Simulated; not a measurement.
Geometry relaxation of La$_{5}$O (part 2 of 2)

La$_{5}$O (P-62m, 6 atoms in the cell); DFT PBE, scalar-relativistic, plane waves, PAW, no spin polarisation; cutoff 420 eV, 6×6×12 k-mesh, Gaussian smearing of 0.1 eV. The structure was made by a generator, so it may or may not be a known phase.

Geometry of the input (Å; fractional positions):
```
7.7966  0.0000  0.0000
-3.8983  6.7521  0.0000
0.0000  0.0000  3.4893
La 0.7473  0.0000  0.0000
La 0.6667  0.3333  0.5000
La 0.2527  0.2527  0.0000
La 0.3333  0.6667  0.5000
La -0.0000  0.7473  0.0000
O  0.0000  0.0000  0.5000
```

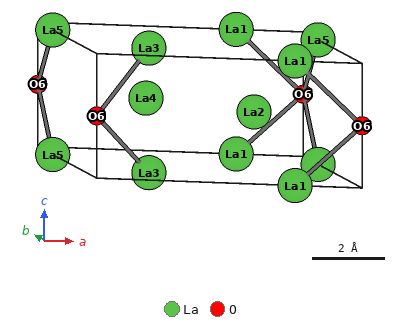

Figure 1. The geometry at step 2 of the log (ball-and-stick view of the cell of the calculation, seen slightly off an axis; atoms are numbered from 1 in the order of the input).

Output, continued
```
--- Per-component energies (eV) ---
  E_band       = -193.352629
  E_kinetic    = 1147.512635
  E_local      = -2257.957873  (includes V_loc(G=0)·N_el)
  E_nonlocal   = 525.228363
  E_hartree    = 789.306826
  E_xc         = -772.709574
  E_vxc        = -835.426017  (∫ρ·V_xc dr)
  E_paw        = -27239.580390  (= ΣΔE_a)
  E_vpaw       = -351.325858  (= ΣTr[D̂ρ^β])
  E_aug_tail   = 0.002378  (compensation charges beyond the density's cutoff)
  E_ewald      = -4009.615491
  E_smearing   = -0.047941  (= −TS)
  E_closure    = -0.000000  (closes the sum)
  Σ components = -31817.861069   (vs F -31817.861069, Δ=0.00e0)
--- Forces (eV/Å), atoms counted from 1 ---
  atom   1  La    -0.00170832    -0.00000000     0.00000000
  atom   2  La    -0.00000000     0.00000000     0.00000000
  atom   3  La     0.00085416     0.00147945    -0.00000000
  atom   4  La     0.00000000     0.00000000     0.00000000
  atom   5  La     0.00085416    -0.00147945    -0.00000000
  atom   6  O      0.00000000    -0.00000000     0.00000000
  max |Σ_I F_I| component: 1.46e-17 eV/Å
--- Stress (GPa, compression-positive) ---
       -0.011789      -0.000000       0.000000
       -0.000000      -0.011789      -0.000000
        0.000000      -0.000000      -0.018372
  P = ⅓ Tr σ = -0.0140 GPa (-0.140 kbar)
--- Band table (eV; the first three rows and the last of 49) ---
  k-point 0: bands = ["-21.5076", "-21.2500", "-21.2500", "-21.1042", "-21.0101", "-7.9952", "-5.9376", "-5.9376", "-5.3455", "-5.3455", "-4.8648", "-4.7040", "-4.5093", "-4.4134", "-4.4134", "-4.3485", "-4.3485", "-4.2863", "-4.2863", "-4.1842", "-4.0058", "6.9474", "7.0544", "7.0544", "8.9669", "9.7914", "10.3890", "10.3890", "10.4851", "11.1337", "11.1337", "11.6440", "12.3065", "12.3065", "12.5104", "12.8651", "12.8651"]
  k-point 1: bands = ["-21.4928", "-21.2406", "-21.2406", "-21.0949", "-21.0059", "-7.9797", "-5.9075", "-5.9075", "-5.3325", "-5.3325", "-4.9046", "-4.8769", "-4.5682", "-4.5214", "-4.5214", "-4.3962", "-4.3962", "-4.2330", "-4.2330", "-4.2280", "-3.9782", "6.8947", "7.0896", "7.0896", "9.1332", "10.0118", "10.4461", "10.4461", "10.7356", "11.2228", "11.2228", "11.7508", "12.1034", "12.1034", "12.6262", "12.7214", "12.7214"]
  k-point 2: bands = ["-21.4511", "-21.2149", "-21.2149", "-21.0693", "-20.9953", "-7.9415", "-5.8214", "-5.8214", "-5.3186", "-5.3186", "-5.2153", "-5.0470", "-4.7638", "-4.7497", "-4.7497", "-4.4372", "-4.4372", "-4.3048", "-4.2153", "-4.2153", "-3.9865", "6.7997", "7.1432", "7.1432", "9.5464", "10.6074", "10.6076", "10.6076", "11.4219", "11.4582", "11.4582", "11.6713", "11.6713", "12.0111", "12.4985", "12.4985", "12.5387"]
  k-point 48: bands = ["-21.2510", "-21.1083", "-21.1083", "-20.9676", "-20.9676", "-7.9202", "-5.8682", "-5.8682", "-5.8250", "-5.8250", "-5.7369", "-5.3250", "-5.0038", "-5.0038", "-4.7456", "-4.7296", "-4.6073", "-4.6073", "-4.3821", "-4.3821", "-4.2046", "6.7501", "6.9339", "6.9339", "10.1226", "10.5843", "10.5843", "10.6376", "10.6376", "11.1772", "11.4496", "11.8268", "12.0365", "12.0365", "12.4298", "12.4298", "12.8954"]
--- Relaxed structure (2 steps of the walk, 2 accepted, 1 SCFs on fresh bases) ---
  F+E_penalty+E_count = -31817.86106853 eV   max|allowed force component| = 1.708e-3 eV/Å   (the final SCF, on the basis selected at the relaxed cell)
  cell:  # Å, volume = 183.9136 Å³
    - [7.786909417857732, 3.2913448124266423e-9, 0.0]
    - [-3.8934547117792544, 6.743661371187419, 0.0]
    - [0.0, 0.0, 3.502297010447702]
  atoms:
    - { symbol: La, position: [0.7474440599034712, 6.5909751208225245e-21, 0.0] }
    - { symbol: La, position: [0.6666666666666667, 0.33333333333333337, 0.5] }
    - { symbol: La, position: [0.2525559400965288, 0.2525559400965287, 0.0] }
    - { symbol: La, position: [0.3333333333333333, 0.6666666666666669, 0.5] }
    - { symbol: La, position: [1.6653345369377348e-16, 0.7474440599034714, 0.0] }
    - { symbol: O, position: [7.311574466027897e-21, 5.352443989587162e-21, 0.5] }
```

Trajectory as extended XYZ (Å, eV, eV/Å), 3 frames, from step=1 to step=3
```
6
Lattice="7.7966 0.0000 0.0000 -3.8983 6.7521 0.0000 0.0000 0.0000 3.4893" Properties=species:S:1:pos:R:3:forces:R:3 step=1 energy=-31817.86062 pressure_GPa=0.05
La    5.8266    0.0000    0.0000   -0.0013   0.0000   0.0000
La    3.8983    2.2507    1.7447    0.0000   0.0000   0.0000
La    0.9850    1.7061    0.0000    0.0007   0.0011   0.0000
La    0.0000    4.5014    1.7447    0.0000   0.0000   0.0000
La   -2.9133    5.0460    0.0000    0.0007  -0.0011   0.0000
O     0.0000    0.0000    1.7447    0.0000   0.0000   0.0000
6
Lattice="7.7869 0.0000 0.0000 -3.8935 6.7437 0.0000 0.0000 0.0000 3.5023" Properties=species:S:1:pos:R:3:forces:R:3 step=2 energy=-31817.86099 pressure_GPa=-0.01
La    5.8203    0.0000    0.0000   -0.0017   0.0000   0.0000
La    3.8935    2.2479    1.7511    0.0000   0.0000   0.0000
La    0.9833    1.7032    0.0000    0.0008   0.0014   0.0000
La    0.0000    4.4958    1.7511    0.0000   0.0000   0.0000
La   -2.9101    5.0405    0.0000    0.0008  -0.0014   0.0000
O     0.0000    0.0000    1.7511    0.0000   0.0000   0.0000
6
Lattice="7.7869 0.0000 0.0000 -3.8935 6.7437 0.0000 0.0000 0.0000 3.5023" Properties=species:S:1:pos:R:3:forces:R:3 step=3 energy=-31817.86107 pressure_GPa=-0.01
La    5.8203    0.0000    0.0000   -0.0017   0.0000   0.0000
La    3.8935    2.2479    1.7511    0.0000   0.0000   0.0000
La    0.9833    1.7032    0.0000    0.0009   0.0015   0.0000
La    0.0000    4.4958    1.7511    0.0000   0.0000   0.0000
La   -2.9101    5.0405    0.0000    0.0009  -0.0015   0.0000
O     0.0000    0.0000    1.7511    0.0000   0.0000   0.0000
```

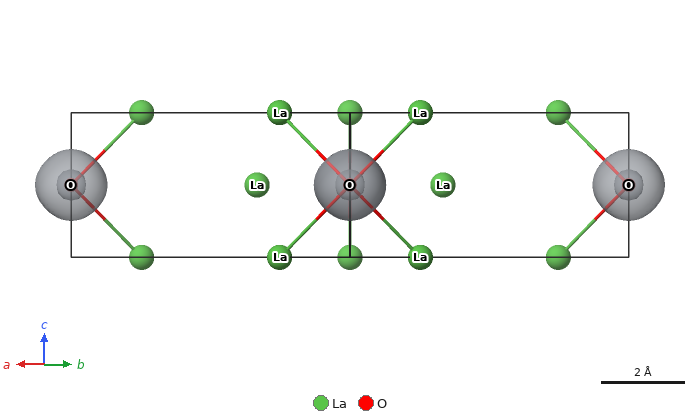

Figure 2. Isosurface of the electron localisation function at 0.7 (grey), seen along [110]. Only the valence region is drawn (cores and ρ < 0.01 e/Å³ removed). Sticks mark near contacts. The outline is the cell set on symmetry axes. Values along some short contacts: La–O (2.63 Å): the ELF is about 0.15 at the midpoint; no shared pair; the contact is polar. The plotted fields are those of the smooth pseudo-waves, so they aren't physical inside the PAW spheres.

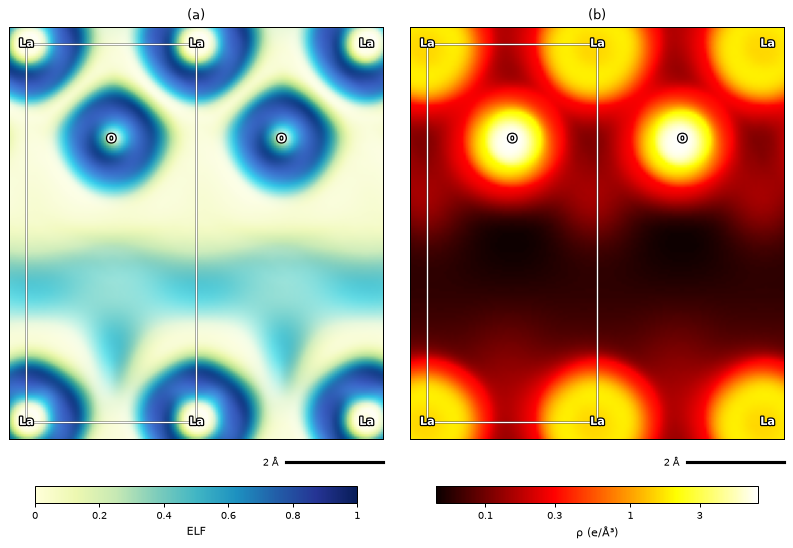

Figure 3. (a) electron localisation function; (b) valence pseudo-density on the (11̄0) plane of the conventional cell. The section cuts through La and O sites. La–O (2.63 Å): ρ is about 0.29 e/Å³ halfway; the ELF is about 0.15 at the midpoint (no shared pair; the contact is polar). Away from the nuclei the density in this plane falls to 0.05 e/Å³ at its lowest. 5. The strong features right at La lie inside the PAW spheres (semicore, d or f shells) and say nothing about bonding.

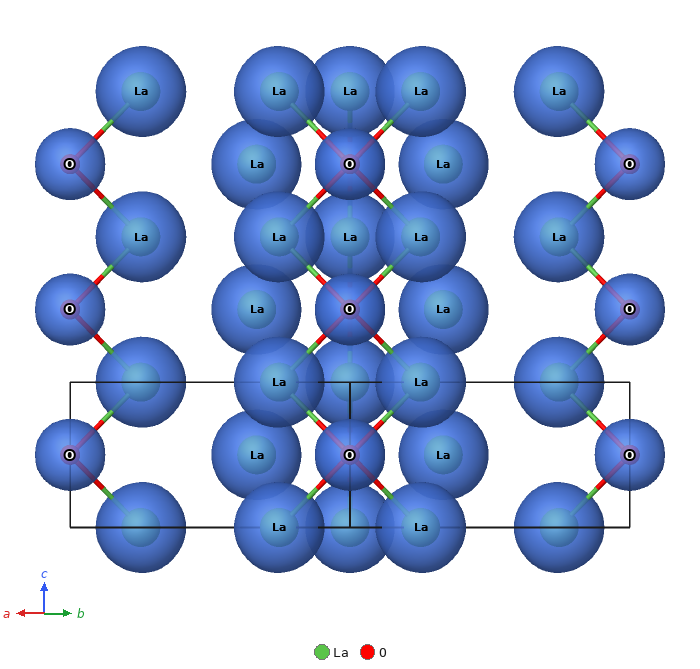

Figure 4. Isosurface of the valence charge density (pseudo) at 0.6 e/Å³ (blue), seen along [110]. Sticks mark near contacts. The outline is the cell set on symmetry axes. At this value the density breaks into separate islands; it holds about 60 % of the electrons treated as valence (semicore included). It is pinched off along the La–O (2.63 Å) contacts. On the grid the lowest density along these lines, outside the cores, is 0.27 e/Å³ (La–O, 2.63 Å).

The PBE cell relaxation behind this (6 atoms in its input) took 3.9 min of wall time on one thread of Intel Xeon at 2.5 GHz (Skylake/Cascade Lake), with a peak memory of 0.6 GiB. The command was `dft run input.yaml --threads 1 --pin off --max-ram 2560MiB --backend cpu --events-out ev --progress --plain --runs-dir out`. The host was shared, so the time is rough. The program was a development build.
